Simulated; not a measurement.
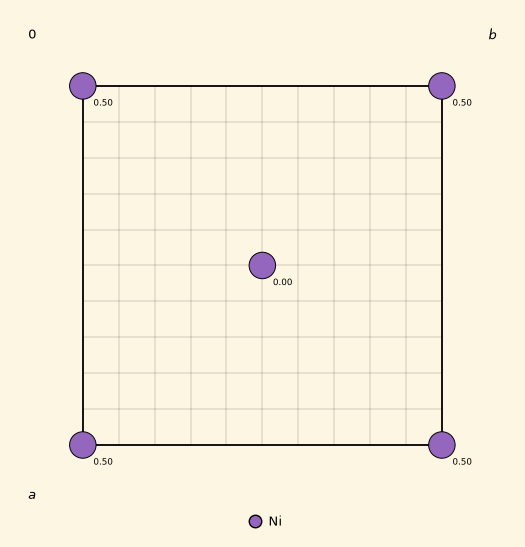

Plan of a unit cell projected along c (a down the page, b across); the numbers are heights as fractions of c, and atoms on the cell's edges are repeated. The grid marks tenths of a and b. Source: the geometry relaxed (final pressure about 5 GPa) with DFT, PAW plane waves, r2scan; the starting structure was generated, so it need not be a known form of this composition. All values are computed from the atomic coordinates in the standard setting (tolerance 0.002 Å).

a = 2.439 Å, b = 2.439 Å, c = 3.462 Å, α = 90.00°, β = 90.00°, γ = 90.00°.

**What does the cell contain?**

2 Ni: Ni, Z = 2.

**Give the fractional coordinates of all atoms, to two places.**

```json
{"atom": "Ni", "x": "0.00", "y": "0.00", "z": "0.50"}
{"atom": "Ni", "x": "0.50", "y": "0.50", "z": "0.00"}
```

Cost: the run behind this took 2 min (wall time) on 2 threads (processor not recorded). The command was `dft run input.yaml --threads 2 --pin off --max-ram 4096MiB --backend cpu --events-out ev --progress --plain --runs-dir out`. The program was a development build.
